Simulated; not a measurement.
## Ir: geometry relaxation

- system: Ir (P6/mmm, 1 atom in the cell)
- method: DFT, PBE, PAW with the program's default frozen-core files, scalar-relativistic, no spin polarisation

Its volume is 0.60 times that of the source entry. It belongs to a series of runs on one base structure; here: shape and atoms relaxed at 0.6 of the volume. Figures and captions count atoms from 1; the log counts them from 0 in places.

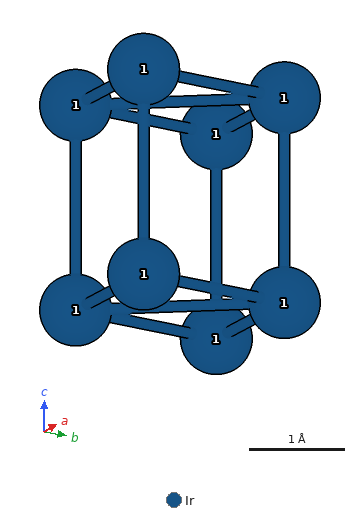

Figure 1. The input geometry (ball-and-stick view of the cell of the calculation, seen at an oblique angle; atoms are numbered from 1 in the order of the input). An atom can appear more than once, as a periodic image. Near neighbours in the periodic cell (some may lie outside the picture): Ir has 8 Ir at 2.19 to 2.24 Å.

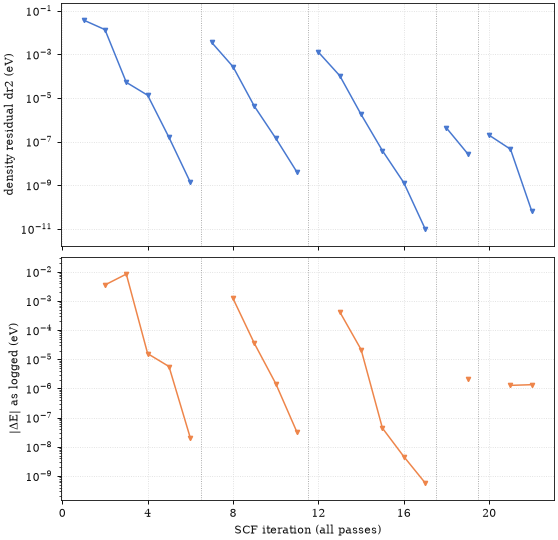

Figure 2. Convergence of the self-consistent field: density residual dr2 and size of the energy change against the SCF iteration. The dotted lines part the SCF passes of the relaxation: geometry steps, rejected trials and re-solves on a re-selected basis. The 5 passes take 2 to 6 iterations each, 22 in all.

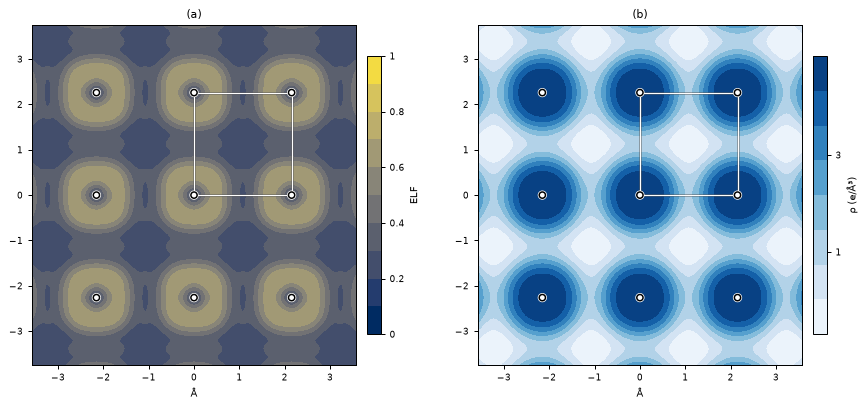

Figure 3. (a) electron localisation function; (b) valence electron density on the (11̄0) plane of the conventional cell. Circles mark the nuclei in the plane (Ir). Ir–Ir (2.15 Å): ρ is about 1.2 e/Å³ halfway; the ELF is about 0.30 at the midpoint (no shared electron pair). Ir–Ir (2.26 Å): ρ at the midpoint is about 1 e/Å³; the ELF is about 0.30 at the midpoint (no shared electron pair). Away from the nuclei the density in this plane falls to 0.39 e/Å³ at its lowest. The strong features right at Ir lie inside the PAW spheres (semicore, d or f shells) and say nothing about bonding. The fields are those of the smooth PAW valence density.

The input and output of the run follow.

## Input
```yaml
crystal:
  lattice:
    - [2.241259775, 0.0, 0.0]
    - [-1.1206298875, 1.9409879016, 0.0]
    - [0.0, 0.0, 2.1906926479]
  atoms:
    - { symbol: Ir, position: [0.0, 0.0, 0.0] }
kpoints:
  mp_grid: { grid: [16, 16, 15] }
scf:
  occupations: { method: fermi_dirac, width: 0.05 }
hamiltonian:
  xc: pbe
  pseudopotentials: { kind: paw }
output:
  forces: true
  stress: true
  write_density: true
  write_potential: true
  elf: true
  volumetric_format: npy
relax:
  f_tol: 0.005
  max_steps: 30
  cell: { stress_tol: 0.35, fix: [volume] }
```

Launched with:
```bash
dft run input.yaml --threads 1 --pin off --max-ram 2048MiB --backend cpu --events-out ev --progress --plain --runs-dir out
```

## Output
```
Engine: dft, aarch64-unknown-linux-gnu
Pseudopotentials: kind: paw
Pseudopotential: Ir, paw, valence charge 17, recommended cutoff 420 eV (normal), Ir.paw
Functional definition: PBE
  parameter kappa = 0.804
  parameter beta = 0.06672455060314922
  exchange = pbe_x(kappa = kappa, mu = beta*pi^2/3)
  correlation = pbe_c(beta = beta)
Crystal: 1 atoms, lattice volume = 9.530 Å³
Basis set: ecut = 420 eV, 199 PW (Γ), exchange–correlation on 30×30×30 points (8 copies of the dense FFT grid, shifted against one another)
Bands: 13, of which v1, the nominal top of the filled ones, is band 9 counted from 1 (8 counted from 0)
Symmetry: 24 space group operations
Space group: P6/mmm (ITA 191), of the structure as read, at distance tolerance 2.1e-5 Å
k-points: 240 of 3840
Non-local potential: Ir, projectors of the file, l = 0: 3, l = 1: 2, l = 2: 2, l = 3: 1
PAW form: soft (Blöchl's): semilocal exchange-correlation on the pseudo side does not see the compensation charge
PAW one-centre angular grid: Ir, 590 points (default); XC on 64 Gauss nodes
Initial density: superposition of atomic densities (neutral atoms: chi_scale 0, normalization atom), corrected by the library's trained network
Initial wavefunctions: pseudopotential atomic-orbital guess
Functional: x = pbe(κ = 0.804, μ = 0.2195149727645171), c = pbe(β = 0.06672455060314922)
SCF iter   1: F=—  HF=-11928.644346 eV  |F-HF|=—  |Δ(HF+E_count)|=         —  Δρ=3.19e-2  dr2=3.73e-2  ethr=1.77e-3  ⟨swp⟩=5.9  Hψ=17788  notcnv=0
preconditioner: auto → none  [metal: Δε(μ)=0.054 eV  Ē_g=20.118 eV  σ=0.050 eV  W_gap=0.26  n_scr=2 (ndim 8)  ℏωp=36.1 eV  f_vac=0.000  D(μ)=0.37/eV (n_scr^D=0)  sad-step TF]
SCF iter   2: F=—  HF=-11928.640795 eV  |F-HF|=—  |Δ(HF+E_count)|=   3.55e-3  Δρ=1.84e-2  dr2=1.36e-2  ethr=2.19e-4  ⟨swp⟩=1.3  Hψ=5152  notcnv=0  defer=10
SCF iter   3: F=—  HF=-11928.632433 eV  |F-HF|=—  |Δ(HF+E_count)|=   8.36e-3  Δρ=1.13e-3  dr2=5.21e-5  ethr=7.99e-5  ⟨swp⟩=2.3  Hψ=5296  notcnv=0  defer=10
SCF iter   4: F=—  HF=-11928.632417 eV  |F-HF|=—  |Δ(HF+E_count)|=   1.57e-5  Δρ=4.32e-4  dr2=1.33e-5  ethr=3.06e-7  ⟨swp⟩=2.0  Hψ=4865  notcnv=0  defer=11
SCF iter   5: F=—  HF=-11928.632411 eV  |F-HF|=—  |Δ(HF+E_count)|=   5.67e-6  Δρ=5.79e-5  dr2=1.55e-7  ethr=7.85e-8  ⟨swp⟩=2.5  Hψ=4620  notcnv=0  defer=12
SCF iter   6: F=-11928.632411 eV  HF=-11928.632411 eV  |F-HF|=8.11e-10  |Δ(HF+E_count)|=   2.01e-8  Δρ=6.66e-6  dr2=1.36e-9  ethr=5.88e-10  ⟨swp⟩=7.9  Hψ=15995  notcnv=0
SCF 1 converged in 6 iterations: F = -11928.632411 eV  dr2 = 1.36e-9
  greatest PAW one-centre occupation: 1.009 electrons in one spin orbital (limit 2), on the Ir atom at site 0 (counted from 0), in its partial waves of l = 1
relax step   1: F+E_penalty+E_count = -11928.63241144 eV  Δ(F+E_penalty+E_count) = +0.000e0 eV  max|allowed force component| = 0.000e0 eV/Å  Δτ_max = 0.0000 Å  P = +498.115 GPa  Ω = 9.530 Å³  fix = [volume]  reactions: volume +498.115 GPa  (6 SCF iters, dr2 threshold 1.00e-7 eV, accepted)
Basis set: ecut = 420 eV, 187 PW (Γ), exchange–correlation on 30×30×30 points (8 copies of the dense FFT grid, shifted against one another)
Initial density: handed on by an earlier stage of this run
Initial wavefunctions: those handed on with the density
iter 1 solved again at ethr=1.89e-5 eV; its pass at ethr=3.10e-3 eV (dr2=3.22e-3 eV) is discarded
SCF iter   1: F=—  HF=-11928.605108 eV  |F-HF|=—  |Δ(HF+E_count)|=         —  Δρ=7.03e-3  dr2=3.52e-3  ethr=1.89e-5  ⟨swp⟩=2.1  Hψ=22776  notcnv=0
preconditioner: auto → none  [metal: Δε(μ)=0.037 eV  Ē_g=20.077 eV  σ=0.050 eV  W_gap=0.18  n_scr=2 (ndim 8)  ℏωp=36.1 eV  f_vac=0.000  D(μ)=0.56/eV (n_scr^D=8)]
SCF iter   2: F=—  HF=-11928.603886 eV  |F-HF|=—  |Δ(HF+E_count)|=   1.22e-3  Δρ=2.43e-3  dr2=2.71e-4  ethr=1.89e-5  ⟨swp⟩=2.3  Hψ=4825  notcnv=0
SCF iter   3: F=—  HF=-11928.603851 eV  |F-HF|=—  |Δ(HF+E_count)|=   3.51e-5  Δρ=4.55e-4  dr2=4.17e-6  ethr=1.59e-6  ⟨swp⟩=2.6  Hψ=4777  notcnv=0
SCF iter   4: F=—  HF=-11928.603850 eV  |F-HF|=—  |Δ(HF+E_count)|=   1.48e-6  Δρ=5.24e-5  dr2=1.43e-7  ethr=2.45e-8  ⟨swp⟩=2.5  Hψ=5228  notcnv=0
SCF iter   5: F=-11928.603850 eV  HF=-11928.603850 eV  |F-HF|=5.55e-10  |Δ(HF+E_count)|=   3.13e-8  Δρ=1.46e-5  dr2=3.92e-9  ethr=5.88e-10  ⟨swp⟩=7.9  Hψ=15758  notcnv=0
SCF 2 converged in 5 iterations: F = -11928.603850 eV  dr2 = 3.92e-9
  greatest PAW one-centre occupation: 1.012 electrons in one spin orbital (limit 2), on the Ir atom at site 0 (counted from 0), in its partial waves of l = 1
relax step   2: F+E_penalty+E_count = -11928.60384992 eV  Δ(F+E_penalty+E_count) = +2.856e-2 eV  max|allowed force component| = 0.000e0 eV/Å  Δτ_max = 0.0000 Å  P = +495.847 GPa  Ω = 9.530 Å³  energy of the carried Pulay correction = -3.627e-7 eV  fix = [volume]  (5 SCF iters, dr2 threshold 1.00e-7 eV, rejected (line search))
iter 1 solved again at ethr=6.90e-6 eV; its pass at ethr=3.10e-3 eV (dr2=1.17e-3 eV) is discarded
SCF iter   1: F=—  HF=-11928.684680 eV  |F-HF|=—  |Δ(HF+E_count)|=         —  Δρ=4.34e-3  dr2=1.26e-3  ethr=6.90e-6  ⟨swp⟩=2.0  Hψ=22554  notcnv=0
preconditioner: auto → none  [metal: Δε(μ)=0.023 eV  Ē_g=20.091 eV  σ=0.050 eV  W_gap=0.12  n_scr=2 (ndim 8)  ℏωp=36.1 eV  f_vac=0.000  D(μ)=0.47/eV (n_scr^D=2)]
SCF iter   2: F=—  HF=-11928.684255 eV  |F-HF|=—  |Δ(HF+E_count)|=   4.25e-4  Δρ=1.57e-3  dr2=1.05e-4  ethr=6.90e-6  ⟨swp⟩=2.2  Hψ=4603  notcnv=0
SCF iter   3: F=—  HF=-11928.684234 eV  |F-HF|=—  |Δ(HF+E_count)|=   2.16e-5  Δρ=2.81e-4  dr2=1.76e-6  ethr=6.15e-7  ⟨swp⟩=2.4  Hψ=4484  notcnv=0
SCF iter   4: F=—  HF=-11928.684234 eV  |F-HF|=—  |Δ(HF+E_count)|=   4.37e-8  Δρ=2.92e-5  dr2=3.83e-8  ethr=1.03e-8  ⟨swp⟩=2.3  Hψ=5092  notcnv=0
SCF iter   5: F=—  HF=-11928.684234 eV  |F-HF|=—  |Δ(HF+E_count)|=   4.65e-9  Δρ=9.08e-6  dr2=1.31e-9  ethr=2.25e-10  ⟨swp⟩=2.5  Hψ=4860  notcnv=0
SCF iter   6: F=-11928.684234 eV  HF=-11928.684234 eV  |F-HF|=1.09e-11  |Δ(HF+E_count)|=  5.82e-10  Δρ=8.01e-7  dr2=1.00e-11  ethr=2.88e-12  ⟨swp⟩=6.2  Hψ=13364  notcnv=0
SCF 3 converged in 6 iterations: F = -11928.684234 eV  dr2 = 1.00e-11
  greatest PAW one-centre occupation: 1.010 electrons in one spin orbital (limit 2), on the Ir atom at site 0 (counted from 0), in its partial waves of l = 1
relax step   3: F+E_penalty+E_count = -11928.68423376 eV  Δ(F+E_penalty+E_count) = -5.182e-2 eV  max|allowed force component| = 0.000e0 eV/Å  Δτ_max = 0.0000 Å  P = +494.739 GPa  Ω = 9.530 Å³  energy of the carried Pulay correction = -1.604e-7 eV  fix = [volume]  reactions: volume +494.739 GPa  (6 SCF iters, accepted)
iter 1 solved again at ethr=5.94e-10 eV; its pass at ethr=3.10e-3 eV (dr2=1.01e-7 eV) is discarded
SCF iter   1: F=—  HF=-11928.684263 eV  |F-HF|=—  |Δ(HF+E_count)|=         —  Δρ=7.45e-5  dr2=4.19e-7  ethr=5.94e-10  ⟨swp⟩=3.0  Hψ=21505  notcnv=0
eigensolver tolerance schedule calibrated: the retry pair's looser diagonalisation under-reported the residual by θ = 0.76 (0.11/decade); ethr = c·dr2/N_el runs at the constant in force after the calibration composes with the one it found (an armed cap, an earlier calibration), c = 7.8e-2
preconditioner: auto → none  [metal: Δε(μ)=0.008 eV  Ē_g=20.083 eV  σ=0.050 eV  W_gap=0.04  n_scr=2 (ndim 8)  ℏωp=36.1 eV  f_vac=0.000  D(μ)=0.48/eV (n_scr^D=2)]
SCF iter   2: F=-11928.684261 eV  HF=-11928.684261 eV  |F-HF|=7.99e-9  |Δ(HF+E_count)|=   2.09e-6  Δρ=2.31e-5  dr2=2.74e-8  ethr=4.61e-10  ⟨swp⟩=5.8  Hψ=17131  notcnv=0
SCF 4 converged in 2 iterations: F = -11928.684261 eV  dr2 = 2.74e-8
relax step   4: F+E_penalty+E_count = -11928.68426088 eV  Δ(F+E_penalty+E_count) = -2.713e-5 eV  max|allowed force component| = 0.000e0 eV/Å  Δτ_max = 0.0000 Å  P = +494.700 GPa  Ω = 9.530 Å³  energy of the carried Pulay correction = -1.641e-7 eV  fix = [volume]  reactions: volume +494.700 GPa  (2 SCF iters, dr2 threshold 1.00e-7 eV, accepted)
Basis set: ecut = 420 eV, 199 PW (Γ), exchange–correlation on 32×32×30 points (8 copies of the dense FFT grid, shifted against one another)
Initial wavefunctions: pseudopotential atomic-orbital guess (no wavefunctions were taken with the density)
iter 1 solved again at ethr=1.01e-8 eV; its pass at ethr=3.10e-3 eV (dr2=1.72e-6 eV) is discarded
SCF iter   1: F=—  HF=-11928.684244 eV  |F-HF|=—  |Δ(HF+E_count)|=         —  Δρ=2.51e-4  dr2=1.96e-7  ethr=1.01e-8  ⟨swp⟩=3.5  Hψ=25891  notcnv=0
preconditioner: auto → none  [metal: Δε(μ)=0.007 eV  Ē_g=20.083 eV  σ=0.050 eV  W_gap=0.04  n_scr=2 (ndim 8)  ℏωp=36.1 eV  f_vac=0.000  D(μ)=0.48/eV (n_scr^D=2)]
SCF iter   2: F=—  HF=-11928.684246 eV  |F-HF|=—  |Δ(HF+E_count)|=   1.28e-6  Δρ=1.25e-4  dr2=4.47e-8  ethr=1.15e-9  ⟨swp⟩=1.7  Hψ=3393  notcnv=0
SCF iter   3: F=-11928.684247 eV  HF=-11928.684247 eV  |F-HF|=9.46e-10  |Δ(HF+E_count)|=   1.35e-6  Δρ=3.57e-6  dr2=6.33e-11  ethr=2.88e-12  ⟨swp⟩=6.0  Hψ=15596  notcnv=0
SCF 5 converged in 3 iterations: F = -11928.684247 eV  dr2 = 6.33e-11
relax step   5: F+E_penalty+E_count = -11928.68424705 eV  Δ(F+E_penalty+E_count) = +1.384e-5 eV  max|allowed force component| = 0.000e0 eV/Å  Δτ_max = 0.0000 Å  P = +494.705 GPa  Ω = 9.530 Å³  fix = [volume]  reactions: volume +494.705 GPa  stress off target by 1.55e-2 GPa on what of the cell is left free  SCF on the basis re-selected at this cell (its energy is not comparable with the rows above)  (3 SCF iters)
basis re-selected at this cell: Δ(F+E_penalty+E_count) = +1.384e-5 eV, ΔP = +0.005 GPa vs the last step (what re-selecting the basis moved, of the pressure what is left beyond the Pulay correction that the steps carried, after the strain that the cell walked since its last selection, with what the two solves' SCF thresholds leave and, on support functions, any second-order correction that the steps lacked; it is no measure of the basis error at this ecutwfc). The dense FFT grid was sized anew with the basis: this SCF ran on 16×16×15 points, the steps before it on 15×15×15, so part of this shift can come from that change (see relax.cell in the input reference). This SCF's stress stands 1.55e-2 GPa from its target on what of the cell is left free (relax.cell.stress_tol is 3.50e-1 GPa) and its largest allowed force component is 0.00e0 eV/Å (relax.f_tol is 5.00e-3 eV/Å): within both
SCF converged after 3 iterations
Free energy (F): -11928.684247 eV
Harris-Foulkes:  -11928.684247 eV  (|F-HF|=9.46e-10)
Internal energy: -11928.680383 eV  (E = F + TS)
E sigma→0 (E₀):  -11928.682315 eV
Entropy (-TS):   -0.003864 eV (-3.864 meV/atom)
Fermi energy:    40.964001 eV
--- Per-component energies (eV) ---
  E_band       = 140.150939
  E_kinetic    = 658.595966
  E_local      = -661.797067  (includes V_loc(G=0)·N_el)
  E_nonlocal   = 80.881948
  E_hartree    = 307.451029
  E_xc         = -277.514434
  E_vxc        = -312.939796  (∫ρ·V_xc dr)
  E_paw        = -9229.332204  (= ΣΔE_a)
  E_vpaw       = -239.492171  (= ΣTr[D̂ρ^β])
  E_aug_tail   = 0.000071  (compensation charges beyond the density's cutoff)
  E_ewald      = -2806.965692
  E_smearing   = -0.003864  (= −TS)
  E_closure    = 0.000000  (closes the sum)
  Σ components = -11928.684247   (vs F -11928.684247, Δ=0.00e0)
--- Forces (eV/Å), atoms counted from 1 ---
  atom   1  Ir     0.00000000     0.00000000     0.00000000
  max |Σ_I F_I| component: 6.57e-32 eV/Å
--- Stress (GPa, compression-positive) ---
      494.697572       0.000000       0.000000
        0.000000     494.697572      -0.000000
        0.000000      -0.000000     494.720870
  P = ⅓ Tr σ = 494.7053 GPa (4947.053 kbar)
--- Band table (eV; the first three rows and the last of 240) ---
  k-point 0: bands = ["-53.4242", "-8.7888", "-8.7888", "-8.7472", "25.9425", "28.4978", "34.3103", "34.3103", "44.2461", "44.2461", "53.3778", "58.9876", "66.6889"]
  k-point 1: bands = ["-53.4068", "-8.9338", "-8.7740", "-8.7740", "26.1584", "28.8534", "34.3636", "34.3636", "43.8650", "43.8650", "53.4935", "58.0089", "67.4399"]
  k-point 2: bands = ["-53.3572", "-9.4457", "-8.7319", "-8.7319", "26.6790", "29.9664", "34.5170", "34.5170", "42.8783", "42.8783", "53.8362", "55.9160", "69.5378"]
  k-point 239: bands = ["-52.4972", "-11.6550", "-11.0460", "-10.6425", "29.0560", "30.2075", "35.5914", "37.1800", "45.9390", "54.4105", "59.3733", "60.6073", "61.6574"]
--- Relaxed structure (4 steps of the walk, 3 accepted, 1 SCFs on fresh bases) ---
  F+E_penalty+E_count = -11928.68424705 eV   max|allowed force component| = 0.000e0 eV/Å   (the final SCF, on the basis selected at the relaxed cell)
  cell:  # Å, volume = 9.5301 Å³
    - [2.2610286240639796, -2.0308605095835852e-32, 1.0858402056253086e-33]
    - [-1.1305143120319898, 1.958108227123182, 8.860731922407704e-33]
    - [1.0613415641549586e-33, 1.0613415641549585e-32, 2.1525523547665486]
  atoms:
    - { symbol: Ir, position: [0.0, 0.0, 0.0] }
```

## File rho_z.tsv
```
# z_ang	rho[e/angstrom^3]
# format = dft-planar-average/11
# lattice	2.261028624	-0.000000000	0.000000000
# lattice	-1.130514312	1.958108227	0.000000000
# lattice	0.000000000	0.000000000	2.152552355
# sites	1
# site	77	0.000000000	0.000000000	0.000000000
0.000000	3.228216e0
0.143503	3.108636e0
0.287007	2.735473e0
0.430510	2.144624e0
0.574014	1.500127e0
0.717517	9.919148e-1
0.861021	7.003888e-1
1.004524	5.834222e-1
1.148028	5.834222e-1
1.291531	7.003888e-1
1.435035	9.919148e-1
1.578538	1.500127e0
1.722042	2.144624e0
1.865545	2.735473e0
2.009049	3.108636e0
```

## File v_z.tsv
```
# z_ang	v_es[eV]	v_tot[eV]
# format = dft-planar-average/11
# xc	pbe
# density_cutoff_ev	1680
# datasets	Ir=:simpson_from_first_knot:soft
# lattice	2.261028624	-0.000000000	0.000000000
# lattice	-1.130514312	1.958108227	0.000000000
# lattice	0.000000000	0.000000000	2.152552355
# sites	1
# site	77	0.000000000	0.000000000	0.000000000
0.000000	3.142771e0	-1.780508e1
0.143503	4.377096e0	-1.632701e1
0.287007	7.862641e0	-1.202577e1
0.430510	1.307795e1	-5.428669e0
0.574014	1.935349e1	2.660866e0
0.717517	2.572035e1	1.082964e1
0.861021	3.083011e1	1.727995e1
1.004524	3.352488e1	2.043844e1
1.148028	3.352488e1	2.043844e1
1.291531	3.083011e1	1.727995e1
1.435035	2.572035e1	1.082964e1
1.578538	1.935349e1	2.660866e0
1.722042	1.307795e1	-5.428669e0
1.865545	7.862641e0	-1.202577e1
2.009049	4.377096e0	-1.632701e1
```

## Trajectory as extended XYZ (Å, eV, eV/Å), 5 frames, from step=1 to step=5
```
1
Lattice="2.2413 0.0000 0.0000 -1.1206 1.9410 0.0000 0.0000 0.0000 2.1907" Properties=species:S:1:pos:R:3:forces:R:3 step=1 energy=-11928.63241 pressure_GPa=498.11
Ir    0.0000    0.0000    0.0000    0.0000   0.0000   0.0000
1
Lattice="2.2856 0.0000 0.0000 -1.1428 1.9794 0.0000 0.0000 0.0000 2.1065" Properties=species:S:1:pos:R:3:forces:R:3 step=2 energy=-11928.60385 pressure_GPa=495.85 accepted=F
Ir    0.0000    0.0000    0.0000    0.0000   0.0000   0.0000
1
Lattice="2.2606 0.0000 0.0000 -1.1303 1.9577 0.0000 0.0000 0.0000 2.1534" Properties=species:S:1:pos:R:3:forces:R:3 step=3 energy=-11928.68423 pressure_GPa=494.74
Ir    0.0000    0.0000    0.0000    0.0000   0.0000   0.0000
1
Lattice="2.2610 0.0000 0.0000 -1.1305 1.9581 0.0000 0.0000 0.0000 2.1526" Properties=species:S:1:pos:R:3:forces:R:3 step=4 energy=-11928.68426 pressure_GPa=494.70
Ir    0.0000    0.0000    0.0000    0.0000   0.0000   0.0000
1
Lattice="2.2610 0.0000 0.0000 -1.1305 1.9581 0.0000 0.0000 0.0000 2.1526" Properties=species:S:1:pos:R:3:forces:R:3 step=5 energy=-11928.68425 pressure_GPa=494.71
Ir    0.0000    0.0000    0.0000    0.0000   0.0000   0.0000
```

## Key numbers

```tsv
quantity	value
outcome	converged
space group (tolerance 0.01 Å)	P6/mmm (191)
electrons treated	17
free energy	−11928.6842 eV
Fermi energy	40.964 eV
pressure	494.71 GPa
final volume	9.53 Å³
largest force (length of the vector) at the end	under 0.001 eV/Å
final cell	a = 2.261 Å, b = 2.261 Å, c = 2.153 Å, α = 90.00°, β = 90.00°, γ = 120.00°
hardware	1 thread of Arm Neoverse V2, 112 GiB of memory available, shared host
wall time	8.5 s
peak memory	0.3 GiB
```

Spin–orbit coupling is left out, which matters for Ir. The cell is under a pressure of 495 GPa at this level, so it is not at its equilibrium volume.
